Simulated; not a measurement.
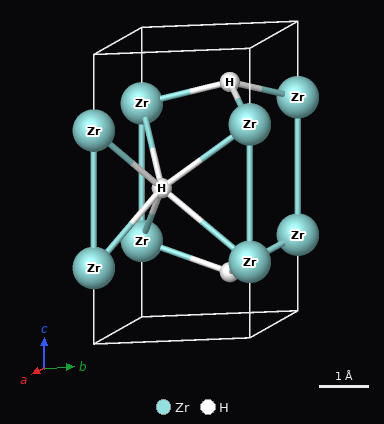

A ball-and-stick rendering, viewed slightly off an axis. The parallelepiped is the conventional unit cell. Cell: a = 3.30 Å, b = 3.30 Å, c = 6.08 Å, α = 90.00°, β = 90.00°, γ = 120.00°.

Provenance: a random cell made by a generator, so it need not be a real form of the compound. Earlier steps of the study may have refined or changed the cell and positions. It was run through an electronic-structure code as a DFT input.

Describe the arrangement of the atoms.

Answer. The material is Zr2H3. Space group: P-6m2 (No. 187). Lattice: primitive hexagonal. Counting shared atoms by their share gives 2 Zr, 3 H, or 5 atoms. Counting contacts within bonding distance, the coordination numbers are Zr 7 and H 3 to 6 (mean 4.0). Some metal-metal contacts may not be counted.

All computed values are from DFT PBE, scalar-relativistic, plane waves, PAW. Settings: wavefunction cutoff 420 eV, a 12×12×6 k-point grid, Gaussian smearing of 0.1 eV, no spin polarisation.

What is the electronic character?

Answer. No gap: in this calculation bands cross the Fermi level.

List the Bader charges.

Answer. Zr +1.07 e; H -0.71 e.

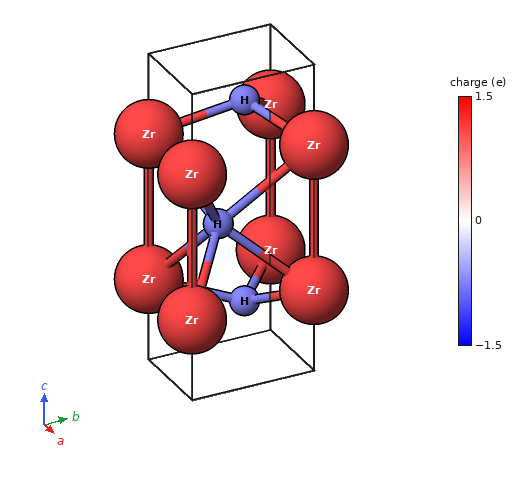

The atoms coloured by those charges. The run's cell of 5 atoms is drawn.

Is the geometry at rest?

Answer. Yes. The largest force is 0.01 eV/Å. The pressure is 0.0 GPa, close to zero.

The PBE single point behind this (5 atoms in its input) took 49 s of wall time on one thread of Intel Xeon Platinum 8488C (Sapphire Rapids), with a peak memory of 0.47 GiB. The command was `dft run input.yaml --threads 1 --pin off --max-ram 2560MiB --backend cpu --events-out ev --progress --plain --runs-dir out`. The host was shared, and the program was a development build.
